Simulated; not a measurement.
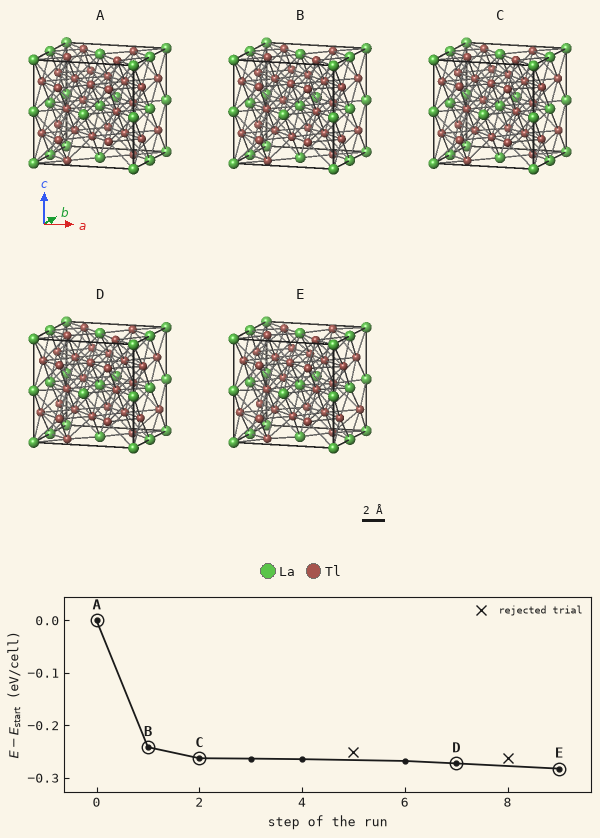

Frames of a relaxation of a defect cell of composition La7Tl24, marked on the history of the run. A ball-and-stick model of the cell of the calculation, seen slightly off an axis.

Atoms near the defect were shaken at random by about 0.05 Å in each direction, so part of the fall in energy undoes that.

These are results of DFT PBEsol, scalar-relativistic, plane waves, PAW, not measurements. (plane-wave cutoff 420 eV; k-point mesh 2 × 2 × 2; occupations gaussian; smearing width 0.05 eV; mesh shifted by (0.5, 0.5, 0.5); no spin polarisation; atoms relaxed in a fixed cell; force threshold 0.03 eV/Å; at most 40 steps)

Question: What happens along the run?

Answer: The atom that moves furthest is a Tl atom (0.25 Å along [3 0 2]). By element the largest moves are Tl 0.25 Å, La 0.02 Å. The lattice vectors keep their values. Among the contacts that change: Tl–Tl 3.474 → 3.190 Å, Tl–Tl 3.513 → 3.261 Å, Tl–Tl 3.427 → 3.191 Å, Tl–Tl 3.318 → 3.539 Å. Over 7 accepted moves (9 points after the start) the energy falls by 0.282 eV per cell of the calculation. Largest force component: 0.4 eV/Å at the start, 0.015 eV/Å at the end. The line search rejected the trial steps at points 5, 8 of the run, counted from 0. The forces were under the threshold at step 2 (counted from 0), but the run went on from there. Cost: 4 min on 8 threads of Arm Neoverse V2 (shared host), peak memory 3.8 GiB. From step 0 to 1: a Tl atom moves most (0.13 Å), energy −0.241 eV per cell of the calculation. From step 1 to 2: Tl atoms move most (0.06 Å), energy −21.1 meV per cell of the calculation. From step 2 to 7: a Tl atom moves most (0.11 Å), energy −9.9 meV per cell of the calculation. From step 7 to 9: Tl atoms move most (0.07 Å), energy −10.0 meV per cell of the calculation.

```
step  E − E(0), meV/atom  largest force component, eV/Å      note
   0                0.00                         0.3962          
   1               -7.79                         0.0982          
   2               -8.47                         0.0116          
   3               -8.49                         0.0093          
   4               -8.53                         0.0133          
   5               -8.09                         0.1080  rejected
   6               -8.64                         0.0214          
   7               -8.79                         0.0335          
   8               -8.47                         0.0679  rejected
   9               -9.11                         0.0149
```
